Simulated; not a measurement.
Band-structure calculation of InGa3As4 (part 2 of 2)

Continued. System: InGa3As4 (Pmm2, 8 atoms in the cell). Method: DFT, HSE06, plane waves, PAW, no spin polarisation; cutoff 420 eV, 4×2×4 k-mesh, Fermi–Dirac smearing of 0.02 eV. The structure was built on a prototype by a generator; it need not be a known phase. The geometry comes from this level: r2SCAN.

Geometry of the input (Å; fractional positions):
```
4.0802  0.0000  0.0000
0.0000  8.1749  0.0000
0.0000  0.0000  5.7794
Ga 0.0000  0.7582  -0.0002
As 0.5000  0.7628  0.2403
Ga 0.5000  0.0000  0.4980
As 0.0000  0.0000  0.7413
Ga 0.0000  0.2418  -0.0002
As 0.5000  0.2372  0.2403
In 0.5000  0.5000  0.5004
As 0.0000  0.5000  0.7799
```

Output, continued:
```
SCF iter   1: F=—  HF=-36384.170923 eV  |F-HF|=—  |Δ(HF+E_count)|=         —  Δρ=6.22e-5  dr2=7.60e-6  ethr=1.24e-6  ⟨swp⟩=6.0  Hψ=2478  notcnv=0
preconditioner: auto → none  [insulator: Δε(μ)=0.960 eV  Ē_g=15.523 eV  σ=0.020 eV  W_gap=1.00  n_scr=52 (ndim 8)  ℏωp=22.7 eV  f_vac=0.088  D(μ)=0.00/eV (n_scr^D=0)]
SCF iter   2: F=—  HF=-36384.170928 eV  |F-HF|=—  |Δ(HF+E_count)|=   5.11e-6  Δρ=3.41e-5  dr2=2.22e-6  ethr=6.07e-9  ⟨swp⟩=4.2  Hψ=4004  notcnv=0
SCF iter   3: F=—  HF=-36384.170928 eV  |F-HF|=—  |Δ(HF+E_count)|=   4.86e-7  Δρ=9.42e-6  dr2=1.06e-6  ethr=1.26e-9  ⟨swp⟩=3.9  Hψ=2681  notcnv=0
SCF iter   4: F=—  HF=-36384.170933 eV  |F-HF|=—  |Δ(HF+E_count)|=   4.93e-6  Δρ=1.31e-5  dr2=3.76e-7  ethr=2.65e-10  ⟨swp⟩=5.3  Hψ=3991  notcnv=0  defer=2
SCF iter   5: F=—  HF=-36384.170933 eV  |F-HF|=—  |Δ(HF+E_count)|=   1.03e-7  Δρ=2.31e-6  dr2=3.78e-8  ethr=2.65e-10  ⟨swp⟩=3.3  Hψ=2419  notcnv=0
SCF iter   6: F=—  HF=-36384.170933 eV  |F-HF|=—  |Δ(HF+E_count)|=   1.62e-7  Δρ=2.39e-6  dr2=1.76e-8  ethr=1.14e-11  ⟨swp⟩=5.5  Hψ=3886  notcnv=0  defer=2
SCF iter   7: F=—  HF=-36384.170933 eV  |F-HF|=—  |Δ(HF+E_count)|=   5.62e-9  Δρ=4.80e-7  dr2=2.04e-9  ethr=1.14e-11  ⟨swp⟩=3.3  Hψ=2417  notcnv=0
SCF iter   8: F=—  HF=-36384.170933 eV  |F-HF|=—  |Δ(HF+E_count)|=   1.18e-8  Δρ=7.43e-7  dr2=1.36e-9  ethr=1.33e-12 (applied; sched 1.00e-12)  ⟨swp⟩=4.9  Hψ=3351  notcnv=0
SCF iter   9: F=-36384.170933 eV  HF=-36384.170933 eV  |F-HF|=0.00e0  |Δ(HF+E_count)|=  4.87e-10  Δρ=1.10e-7  dr2=1.00e-10  ethr=1.00e-12  ⟨swp⟩=3.1  Hψ=2414  notcnv=0
SCF 3 converged in 9 iterations: F = -36384.170933 eV  dr2 = 1.00e-10
  Residual-converged pass: ⟨swp⟩=3.2  Hψ=3011  notcnv=0  max |occ|·‖R‖ = 2.6e-7 eV (tolerance 2.7e-7 eV)  dr2=1.01e-10  dr2_onsite=8.80e-12  max |Δocc| = 6.5e-20
hybrid outer 2: dexx = +6.150e-6 eV, tail = 1.46e-7 eV, Δε = 3.01e-3 eV (about 1.03e-4 eV left of the loop's levels), ΔF = 5.61e-3 eV/Å (tail 1.11e-3)
Exchange kernel: α = 0.2500, screened, ω = 0.2079 Å⁻¹, Wigner–Seitz truncation, v(0) = 1039.9160 eV·Å³, q-mesh 4×2×4, nearest image of the exchange supercell L = 16.32 Å, pair-density grid 20×36×27, without the augmentation charges, whose exchange is taken in its separable form by FFT convolution over the k-point mesh (sized by the pseudopotential files, 30×60×40 at the most), smooth part of the exact exchange by density-matrix convolution
Frozen-core exchange: fock
SCF iter   1: F=—  HF=-36384.170933 eV  |F-HF|=—  |Δ(HF+E_count)|=         —  Δρ=2.51e-6  dr2=1.01e-8  ethr=6.51e-10  ⟨swp⟩=8.4  Hψ=2676  notcnv=0
preconditioner: auto → none  [insulator: Δε(μ)=0.961 eV  Ē_g=15.522 eV  σ=0.020 eV  W_gap=1.00  n_scr=52 (ndim 8)  ℏωp=22.7 eV  f_vac=0.088  D(μ)=0.00/eV (n_scr^D=0)]
SCF iter   2: F=—  HF=-36384.170933 eV  |F-HF|=—  |Δ(HF+E_count)|=   1.14e-9  Δρ=6.47e-7  dr2=1.23e-9  ethr=6.55e-12  ⟨swp⟩=4.0  Hψ=3786  notcnv=0
SCF iter   3: F=-36384.170933 eV  HF=-36384.170933 eV  |F-HF|=3.35e-10  |Δ(HF+E_count)|=   3.75e-9  Δρ=4.57e-7  dr2=4.11e-10  ethr=1.06e-12 (applied; sched 1.00e-12)  ⟨swp⟩=4.2  Hψ=2676  notcnv=0
SCF 4 converged in 3 iterations: F = -36384.170933 eV  dr2 = 4.11e-10
  Residual-converged pass: ⟨swp⟩=3.1  Hψ=2953  notcnv=0  max |occ|·‖R‖ = 2.5e-7 eV (tolerance 2.7e-7 eV)  dr2=4.21e-10  dr2_onsite=6.89e-11  max |Δocc| = 2.7e-20
```

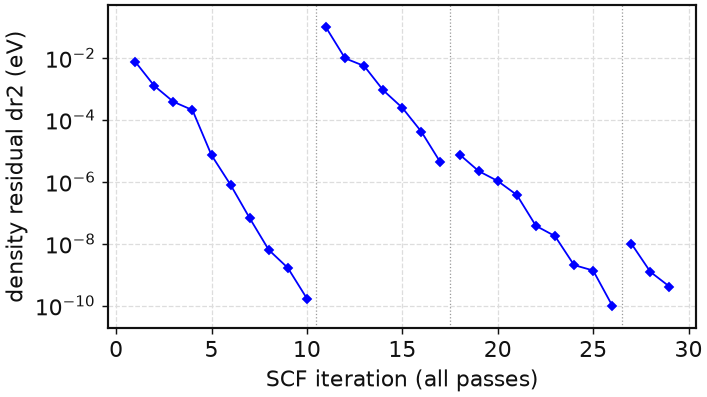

Convergence of the self-consistent field: density residual dr2 against the SCF iteration. The run starts with a semilocal functional; after that each stretch between dotted lines is one SCF of the hybrid functional between two exact rebuilds of the exchange operator by the outer loop. Early passes are stopped at a loose threshold. The passes take 10, 7, 9 and 3 iterations.

```
hybrid outer 3: dexx = +4.304e-9 eV, tail = 9.97e-10 eV, Δε = 8.06e-5 eV (about 1.02e-5 eV left of the loop's levels), ΔF = 1.02e-4 eV/Å (tail 5.62e-5)
NSCF: frozen V_eff on 8 k-points
hybrid SCF converged: 3 outer / 19 inner (+10 warm-up), last move |dexx| = 4.30e-9 eV, tail = 9.97e-10 eV
Stability not checked: this state was not tested for a lower state beside it, because the functional holds exact exchange (a hybrid, or Hartree-Fock), whose exchange loop this test does not read (fock_operator; see scf.lower_state_search)
Free energy (F): -36384.170933 eV
Frozen-core exchange: fock
Harris-Foulkes:  -36384.170933 eV  (|F-HF|=3.35e-10)
Internal energy: -36384.170933 eV  (E = F + TS)
E sigma→0 (E₀):  -36384.170933 eV
Fermi energy:    8.088849 eV
--- Per-component energies (eV) ---
  E_band       = -1553.938113
  E_kinetic    = 998.416659
  E_local      = -15178.307672  (includes V_loc(G=0)·N_el)
  E_nonlocal   = -1037.243302
  E_hartree    = 7591.934457
  E_xc         = -592.115245
  E_vxc        = -471.874740  (∫ρ·V_xc dr)
  E_exx        = -421.564201  (= α·E_x^exact, valence–valence)
  E_paw        = -17201.698148  (= ΣΔE_a)
  E_vpaw       = -205.668027  (= ΣTr[D̂ρ^β])
  E_aug_tail   = -0.000336  (compensation charges beyond the density's cutoff)
  E_ewald      = -10541.400139
  E_core_change = -2.193008  (= ΣΔE_core)
  E_smearing   = -0.000000  (= −TS)
  E_closure    = 0.000004  (closes the sum)
  Σ components = -36384.170933   (vs F -36384.170933, Δ=0.00e0)
--- Forces (eV/Å), atoms counted from 1 ---
  atom   1  Ga     0.00000000    -0.01406766    -0.00176215
  atom   2  As     0.00000000    -0.06128519     0.01330789
  atom   3  Ga     0.00000000     0.00000000     0.00902378
  atom   4  As     0.00000000     0.00000000     0.00276341
  atom   5  Ga     0.00000000     0.01406766    -0.00176215
  atom   6  As     0.00000000     0.06128519     0.01330789
  atom   7  In     0.00000000     0.00000000     0.00374921
  atom   8  As     0.00000000     0.00000000    -0.03863224
  max |Σ_I F_I| component: 4.36e-6 eV/Å
--- Stress (GPa, compression-positive) ---
        0.688018       0.000000       0.000000
        0.000000       0.741154       0.000000
        0.000000       0.000000      -0.068074
  P = ⅓ Tr σ = 0.4537 GPa (4.537 kbar)
--- Band table (eV; the first three rows and the last of 18) ---
  k-point 0: bands = ["-31.0204", "-31.0203", "-31.0146", "-31.0121", "-31.0039", "-30.9375", "-30.9375", "-30.9358", "-30.9356", "-30.9310", "-30.9309", "-30.9276", "-30.9266", "-30.9187", "-30.9185", "-30.8473", "-30.8427", "-30.8385", "-30.8277", "-30.8221", "-9.9409", "-9.9247", "-9.9098", "-9.8856", "-9.8855", "-9.8805", "-9.8531", "-9.8484", "-9.8413", "-9.8287", "-9.8278", "-9.8153", "-9.8110", "-9.7817", "-9.7746", "-8.6460", "-8.5915", "-8.5477", "-8.4627", "-8.4519", "-6.0765", "-4.4008", "-4.3312", "-3.4999", "0.4446", "1.5632", "1.9182", "4.0628", "4.1976", "4.7298", "4.7997", "6.1374", "6.4687", "7.5286", "7.5570", "7.6076", "8.5681", "9.6066", "9.9450", "10.7597", "11.3340", "12.1109"]
  k-point 1: bands = ["-31.0204", "-31.0203", "-31.0146", "-31.0121", "-31.0039", "-30.9375", "-30.9375", "-30.9358", "-30.9356", "-30.9310", "-30.9309", "-30.9276", "-30.9266", "-30.9187", "-30.9185", "-30.8473", "-30.8427", "-30.8386", "-30.8277", "-30.8221", "-9.9371", "-9.9258", "-9.9098", "-9.8838", "-9.8834", "-9.8811", "-9.8584", "-9.8521", "-9.8406", "-9.8321", "-9.8277", "-9.8129", "-9.8109", "-9.7813", "-9.7743", "-8.6495", "-8.5942", "-8.5482", "-8.4610", "-8.4518", "-5.8286", "-4.3399", "-4.3203", "-4.0625", "0.9924", "1.0866", "1.5262", "4.9633", "4.9955", "5.1971", "5.3168", "5.5989", "6.1660", "6.4291", "6.9180", "7.0587", "9.6379", "10.1470", "10.2369", "10.4352", "10.7453", "11.5532"]
  k-point 2: bands = ["-31.0204", "-31.0203", "-31.0146", "-31.0121", "-31.0039", "-30.9375", "-30.9375", "-30.9358", "-30.9356", "-30.9310", "-30.9309", "-30.9276", "-30.9266", "-30.9187", "-30.9185", "-30.8473", "-30.8427", "-30.8386", "-30.8277", "-30.8221", "-9.9321", "-9.9276", "-9.9097", "-9.8819", "-9.8817", "-9.8807", "-9.8640", "-9.8563", "-9.8399", "-9.8358", "-9.8268", "-9.8113", "-9.8107", "-9.7810", "-9.7739", "-8.6528", "-8.5969", "-8.5488", "-8.4594", "-8.4517", "-5.2015", "-5.0465", "-4.2753", "-4.1819", "0.5779", "0.7329", "3.3251", "3.3801", "5.6166", "5.6379", "5.8379", "5.9903", "6.1952", "6.3984", "6.4361", "6.7635", "9.1212", "9.2666", "10.2596", "10.3685", "11.3305", "11.5670"]
  k-point 17: bands = ["-31.0205", "-31.0204", "-31.0136", "-31.0121", "-31.0040", "-30.9378", "-30.9377", "-30.9357", "-30.9356", "-30.9301", "-30.9301", "-30.9274", "-30.9266", "-30.9189", "-30.9187", "-30.8473", "-30.8426", "-30.8387", "-30.8269", "-30.8222", "-9.9347", "-9.9272", "-9.9267", "-9.9087", "-9.8728", "-9.8636", "-9.8491", "-9.8481", "-9.8301", "-9.8295", "-9.8262", "-9.8199", "-9.8182", "-9.7812", "-9.7763", "-8.6734", "-8.5863", "-8.5500", "-8.4762", "-8.4390", "-4.0345", "-4.0234", "-3.7843", "-3.7757", "0.4986", "0.6138", "0.8407", "1.4237", "4.1675", "4.1680", "4.3291", "4.4441", "5.5645", "5.5845", "5.6312", "5.6451", "11.1464", "11.1960", "11.2578", "11.4184", "12.3227", "12.3253"]
```

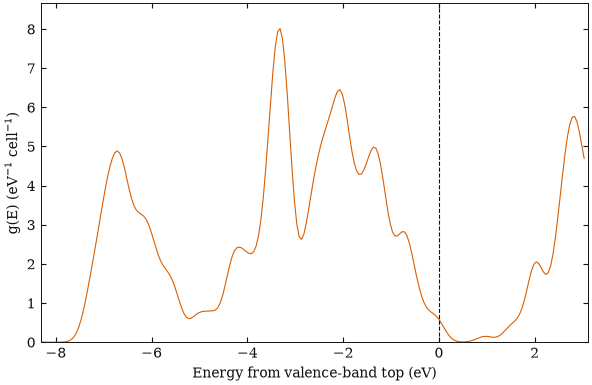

Density of states (the curve is built from the levels of the k mesh with Gaussians 0.4 eV wide, which also blur the band edges), with energies from the valence-band top. There is a gap of 0.96 eV on the k-point mesh. Small ripples come from the finite k-point mesh.

The HSE06 single point behind this (8 atoms in its input) took 3.7 min on 4 threads of Arm Neoverse V2, with a peak memory of 4.1 GiB. Launch command: `dft run input.yaml --threads 4 --pin off --max-ram 6451MiB --backend cpu --events-out ev --progress --plain --runs-dir out`. The host was shared with other jobs. The program was a development build.
